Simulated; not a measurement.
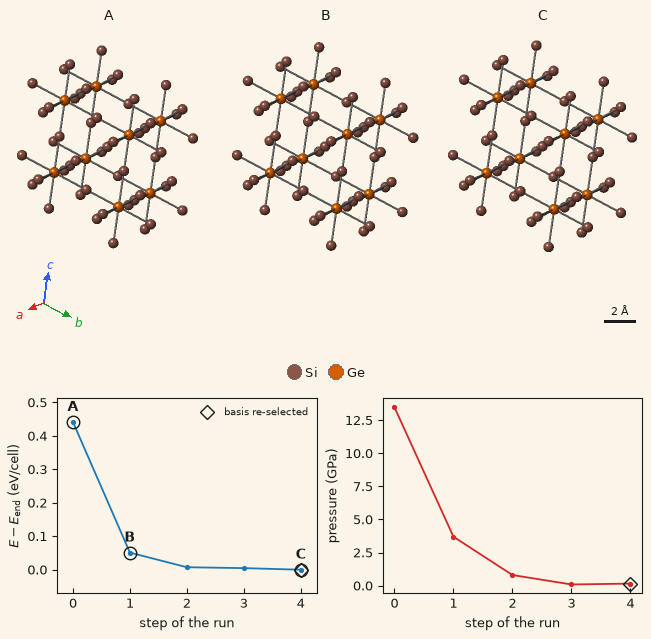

Frames of a relaxation of a crystal of Si4Ge (a generated structure, set up in Im-3m) (coarse preliminary run), marked on the history of the run. Style: ball-and-stick. Shown: the cell of the calculation, slightly off an axis.

Level of theory: DFT PBE, scalar-relativistic, plane waves, PAW. (plane-wave cutoff 420 eV; k-point mesh 4 × 4 × 4; occupations gaussian; smearing width 0.1 eV; no spin polarisation; cell and atoms relaxed; force threshold 0.04 eV/Å; at most 70 steps)

What happens along the run?

Answer. After 3 accepted moves (4 points after the start) the energy has fallen by 0.441 eV per cell of the calculation. All forces vanish by symmetry, so only the cell relaxes. Pressure: 13.48 GPa at the start and 0.16 GPa at the end. At 1 point the geometry stayed and the basis and grid were re-selected for the new cell (energy shift of 4.7 meV per cell of the calculation at most each time). No atom moves by more than 0.005 Å relative to the cell. The drawn cell changes as follows: a = b = c 4.736 → 4.957 Å (+4.7 %); the volume changes by +14.6 %. Among the contacts that change: Ge–Si 2.368 → 2.479 Å. The space group stays Im-3m (No. 229). Energy changes below include the shifts from bases selected anew. From step 0 to 1: volume +9.3 %, energy −0.390 eV per cell of the calculation. From step 1 to 4: volume +4.9 %, energy −51.1 meV per cell of the calculation.

```json
{"step": "0", "E − E(0), meV/atom": "0.00", "pressure, GPa": "13.48", "volume, Å³/atom": "16.358", "note": ""}
{"step": "1", "E − E(0), meV/atom": "-78.06", "pressure, GPa": "3.70", "volume, Å³/atom": "17.886", "note": ""}
{"step": "2", "E − E(0), meV/atom": "-86.80", "pressure, GPa": "0.80", "volume, Å³/atom": "18.541", "note": ""}
{"step": "3", "E − E(0), meV/atom": "-87.34", "pressure, GPa": "0.09", "volume, Å³/atom": "18.754", "note": ""}
{"step": "4", "E − E(0), meV/atom": "-88.28", "pressure, GPa": "0.16", "volume, Å³/atom": "18.754", "note": "same geometry, new basis"}
```

The PBE cell relaxation behind this (5 atoms in its input) needed 5.2 s (wall time) on one thread of Arm Neoverse V2, with a peak memory of 0.33 GiB. Command: `dft run input.yaml --threads 1 --pin off --max-ram 2048MiB --backend cpu --events-out ev --progress --plain --runs-dir out`. The host was shared, so the time is rough. The program was a development build.
